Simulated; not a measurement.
Consider Rh.

```yaml
crystal:
  lattice:
    - [5.46478, 0.00000, 0.00000]
    - [0.00000, 5.46478, 0.00000]
    - [0.00000, 0.00000, 5.46478]
  atoms:
    - { symbol: Rh, position: [0.75000, 0.25000, 0.25000] }
    - { symbol: Rh, position: [0.25000, 0.75000, 0.25000] }
    - { symbol: Rh, position: [0.25000, 0.25000, 0.75000] }
    - { symbol: Rh, position: [0.75000, 0.75000, 0.75000] }
    - { symbol: Rh, position: [0.50000, 0.00000, 0.00000] }
    - { symbol: Rh, position: [0.00000, 0.50000, 0.00000] }
    - { symbol: Rh, position: [0.00000, 0.00000, 0.50000] }
    - { symbol: Rh, position: [0.50000, 0.50000, 0.50000] }
```

Space group Fd-3m; set up as Rh, diamond; a generated structure, not necessarily the stable one; a base cell at its own volume; computed without spin polarisation.

Computed with DFT, r2SCAN, plane waves (500 eV) with PAW, scalar-relativistic.

Q: What will maps of the valence pseudo-density and electron localisation function show?

A: Rh–Rh (2.37 Å): ρ is about 0.7 e/Å³ halfway; the ELF is about 0.30 at the midpoint: no localised pair shows between them.

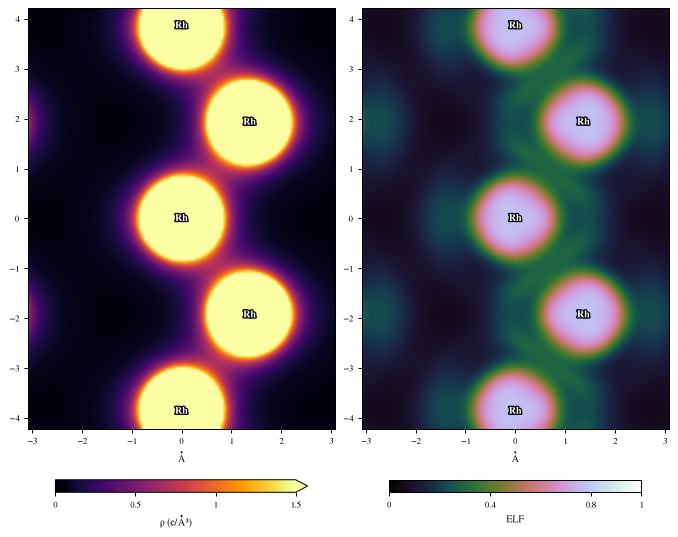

Computed valence pseudo-density and electron localisation function on the (110) plane of the conventional cell, in this order. 

Core electrons are frozen (PAW), and the valence fields are smoothed inside the atomic spheres.

The r2SCAN equation of state behind this (2 atoms in its input) needed 8.5 s (wall time) on one thread of Intel Xeon Platinum 8259CL (Skylake/Cascade Lake). Launch command: `dft run input.yaml --threads 1 --pin off --max-ram 3584MiB --backend cpu --events-out ev --progress --plain --runs-dir out`. The host was shared, and the program was a development build.
